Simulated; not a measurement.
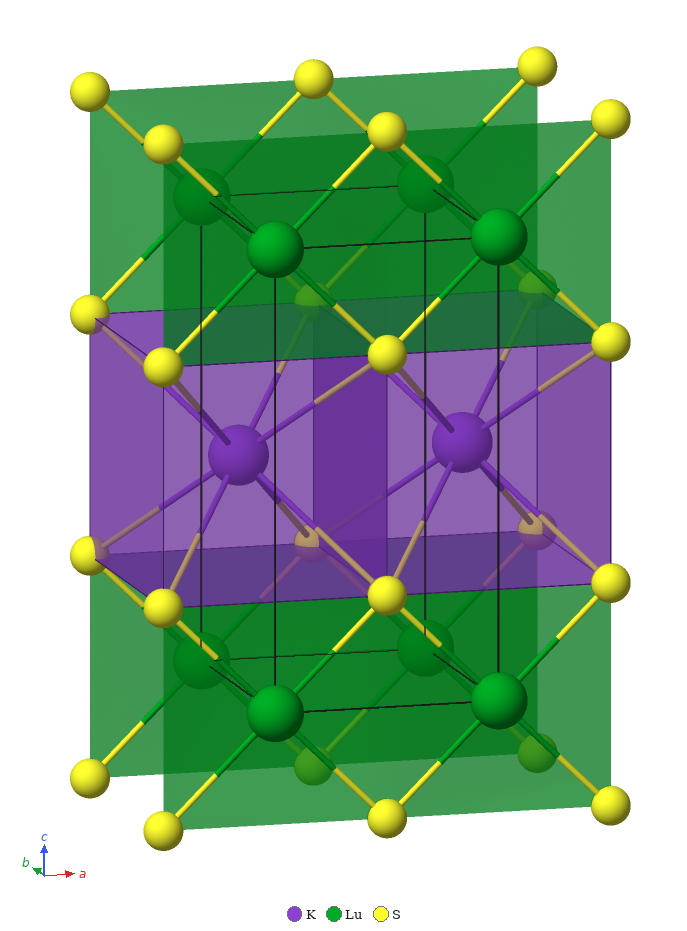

The image is a polyhedral drawing of a crystal, viewed slightly off an axis. Atoms at the boundary of the conventional unit cell (the box) are drawn once for each face, edge or corner they touch. Some neighbours outside the box are added. Cell: a = 3.70 Å, b = 4.32 Å, c = 7.55 Å, α = 90.00°, β = 90.00°, γ = 90.00°.

The structure comes from a structure type filled with these elements by a generator (whether the compound takes this form wasn't checked). Earlier steps of the study may have refined or changed the cell and positions. It went into a calculation with the program.

> Give a description of the structure.

Its composition is KLuS2. The symmetry is that of Pmmm (No. 47), on a primitive orthorhombic lattice. Content of the cell: 1 K, 1 Lu, 2 S (Z = 1). The polyhedra are KS8 cubes and LuS4 squares; they share corners, edges and faces. Each K is bonded to eight S in a distorted cubic arrangement at about 3.5 Å. Lu is surrounded by four S in a square planar arrangement at about 2.6 Å. Each S atom is coordinated by four K and two Lu (about 3.5 Å to K, 2.6 Å to Lu). With all bonds counted the structure is a three-dimensional framework. Leaving out the bonds to K, what remains is LuS2 chains along [100].

Theory: DFT PBE, scalar-relativistic, plane waves, PAW. Numerical settings: plane-wave cutoff 420 eV, 10×8×6 k-points, Gaussian smearing of 0.01 eV, no spin polarisation.

> Is it conducting or gapped at this level?

A semiconductor at this level, with a gap of 0.09 eV, indirect.

> How charged are the atoms, by the Bader scheme?

K +0.83 e; Lu +1.86 e; S -1.34 e.

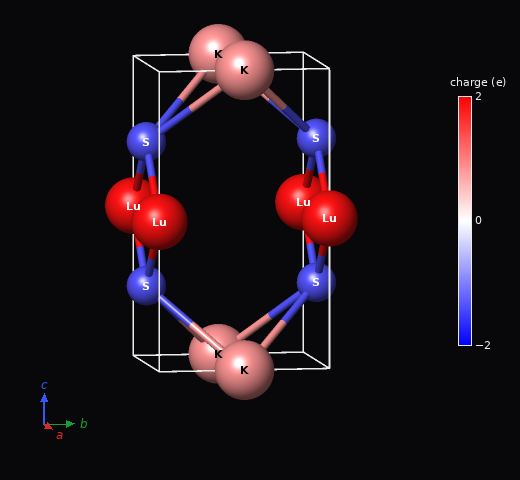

The atoms coloured by those charges. The run's cell of 4 atoms is drawn, so axes and origin can differ from the first picture.

> Are forces and stress small enough to call this relaxed?

Yes. All forces vanish to within 0.01 eV/Å. The pressure is 0.0 GPa, close to zero.

Cost: the PBE single point behind this (4 atoms in its input) needed 1.8 min (wall time) on one thread of Arm Neoverse V1, with a peak memory of 0.77 GiB. Command: `dft run input.yaml --threads 1 --pin off --max-ram 2048MiB --backend cpu --events-out ev --progress --plain --runs-dir out`. The host was shared, and the program was a development build.
